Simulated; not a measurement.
## Electronic structure of PbS in real space

```yaml
crystal:
  lattice:
    - [3.30098, -3.30098, 0.00000]
    - [3.30098, 3.30098, 0.00000]
    - [0.00000, 0.00000, 6.43691]
  atoms:
    - { symbol: Pb, position: [0.00000, 0.00000, 0.00000] }
    - { symbol: Pb, position: [0.50000, 0.50000, 0.50000] }
    - { symbol: S, position: [0.00000, 0.50000, 0.25000] }
    - { symbol: S, position: [0.50000, 0.00000, 0.75000] }
```

Space group I-4m2; started from the zincblende prototype, which need not be the ambient phase; changed on purpose from its base cell (uniaxial z strain -2.5%).

Method: DFT, PBE, plane waves, PAW.

Core electrons are frozen (PAW), and the valence fields are smoothed inside the atomic spheres.

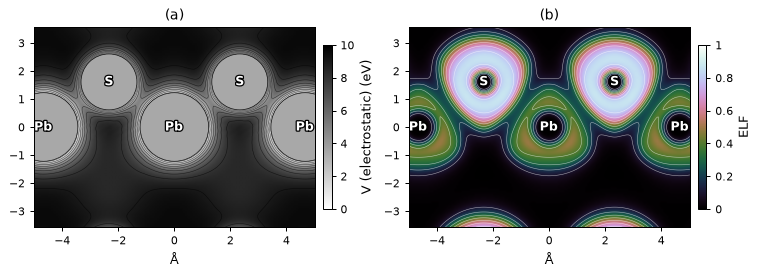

Figure 1. (a) electrostatic potential energy of an electron; (b) ELF on the (100) plane of the conventional cell. Grey discs cover the atomic cores in the potential map.

**Interpret the plot.**

- Atoms in the plane: Pb and S.
- Pb–S (2.84 Å): the ELF peaks at about 0.85 in the valence shell of S, 0.8 Å from its nucleus, and drops to about 0.25 between the two atoms.
- Outside the cores the potential energy rises away from the atoms and is highest about 2.8 Å from the nearest atoms; its zero is arbitrary.

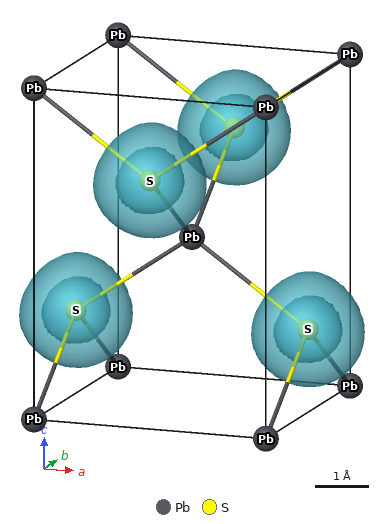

Figure 2. Isosurface of the ELF at 0.8 (cyan), seen slightly off an axis. Only the valence region is drawn (cores and ρ < 0.01 e/Å³ removed). Sticks mark near contacts.

**Identify the bonds, lone pairs and shells in this picture.**

The surface consists of two regions wrapped around S (the valence shell of each), counted in one cell of 4 atoms. Regions shared between cells count once.

**Metal or insulator at this level of theory?**

It is gapped, with a Kohn–Sham gap of 0.72 eV at the computed k-points (the band edges may lie off the mesh, which would make the gap smaller).

The PBE single point behind this (2 atoms in its input) took 4.9 s of wall time on 2 threads (processor not recorded). The command was `dft run input.yaml --threads 2 --pin off --max-ram 2211MiB --backend cpu --events-out ev --progress --plain --runs-dir out`. The program was a development build.
